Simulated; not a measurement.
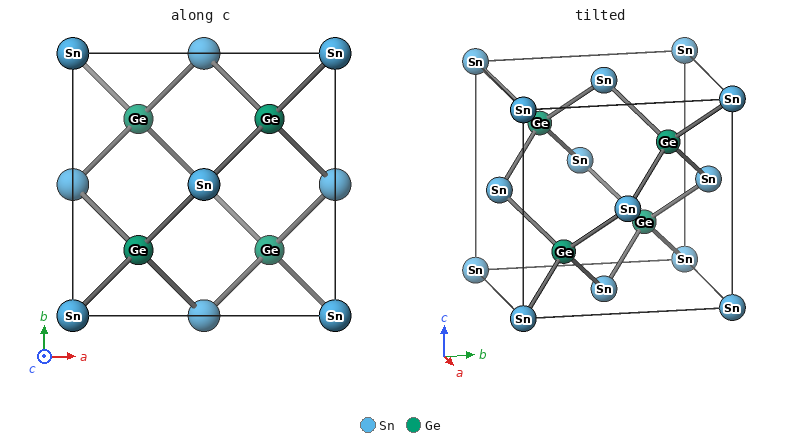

Shown here is a ball-and-stick view of the crystal, taken along the c axis and slightly off an axis. The lines enclose the conventional unit cell; boundary atoms appear with their images.

SnGe, space group F-43m (No. 216), a = 6.13 Å, b = 6.13 Å, c = 6.13 Å, α = 90.00°, β = 90.00°, γ = 90.00°.

Electronic-structure method: unnamed code, DFT, PBE, plane waves, PAW. Parameters: plane-wave cutoff 420 eV, k-points about 0.22 Å⁻¹ apart, Fermi-Dirac smearing of 0.02 eV, no spin polarisation.

What is the band gap, if any?

Answer. No gap: in this calculation bands cross the Fermi level.

Which way would the volume go on relaxing?

Answer. The computed pressure is 2.1 GPa (compressed: it would expand).

Provenance: a structure type filled with these elements by a generator (whether the compound takes this form wasn't checked). Earlier steps of the study may have refined or changed the cell and positions. A calculation with the program used it as input.

The PBE single point behind this (2 atoms in its input) needed 2.4 s (wall time) on 2 threads (processor not recorded). The program was a development build.
